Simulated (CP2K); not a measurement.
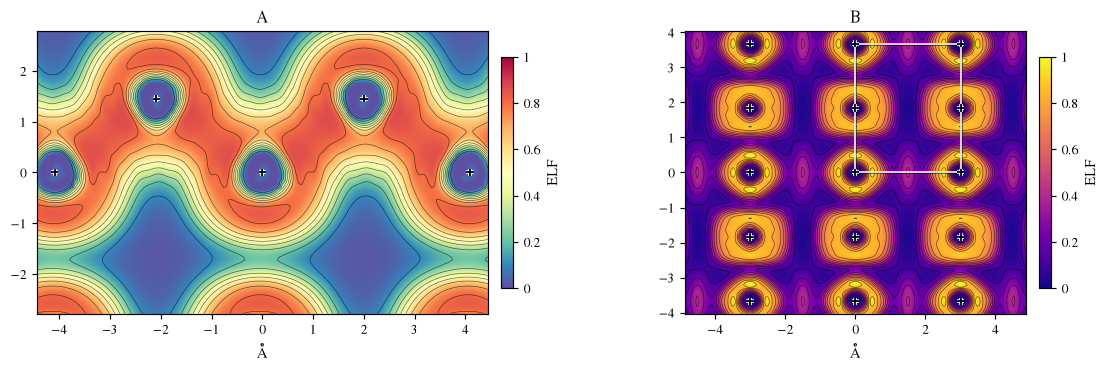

The electron localisation function of 2 systems, each on a plane through atoms (crosses mark nuclei in the plane).

All numbers below come from Kohn-Sham DFT of a periodic cell, PBE, GTH-PBE with UZH-TZVP basis (CP2K 2026.2).

System 1: Ge, the (101̄) plane of the conventional cell. Space group P-1; a generated structure, not necessarily the stable one; changed on purpose from its base cell (atoms moved at random by about 0.05 A); not relaxed (largest force 0.5 eV/Å).

```
CELL_PARAMETERS angstrom
0.00000 0.00000 -3.32658
2.04520 -3.54240 0.00000
-4.09041 0.00000 0.00000
ATOMIC_POSITIONS crystal
Ge 0.36049 0.17635 0.34195
Ge 0.63951 0.82365 0.65805
```

System 2: TiO, the (010) plane of the conventional cell. Space group P4/mmm; a generated structure, not necessarily the stable one.

```cif
data_structure
_symmetry_space_group_name_H-M 'P 1'
_symmetry_Int_Tables_number 1
_cell_length_a 3.0094
_cell_length_b 3.0094
_cell_length_c 3.6804
_cell_angle_alpha 90.000
_cell_angle_beta 90.000
_cell_angle_gamma 90.000
_cell_volume 33.33
loop_
_atom_site_label
_atom_site_type_symbol
_atom_site_fract_x
_atom_site_fract_y
_atom_site_fract_z
_atom_site_occupancy
Ti1 Ti 0.00000 0.00000 0.00000 1
O1 O 0.00000 0.00000 0.50000 1
```

**Which map belongs to which system?**

Panel A is system 1, Ge: the plane holds Ge. Ge–Ge (2.47 Å): the ELF peaks at about 0.85 between the atoms, as expected for localised, covalent bonding. Panel B is system 2, TiO: the plane holds Ti and O. Ti–O (1.84 Å): the ELF peaks at about 0.90 in the valence shell of O, 0.5 Å from its nucleus, and drops to about 0.25 between the two atoms (no localised pair shows between them).

Of two timed runs behind this (inputs of 2 atoms), the shorter needed 25 s of wall time and the longer 48 s, on one thread of AMD EPYC 9R45 (Zen 5) or Intel Xeon Platinum 8259CL (Skylake/Cascade Lake). For example: PBE single point, 48 s. Launch command of the longer: `OMP_NUM_THREADS=1 cp2k.psmp -i ge_scf.inp -o ge_scf.out`. The hosts were shared with other jobs, which can slow a run.
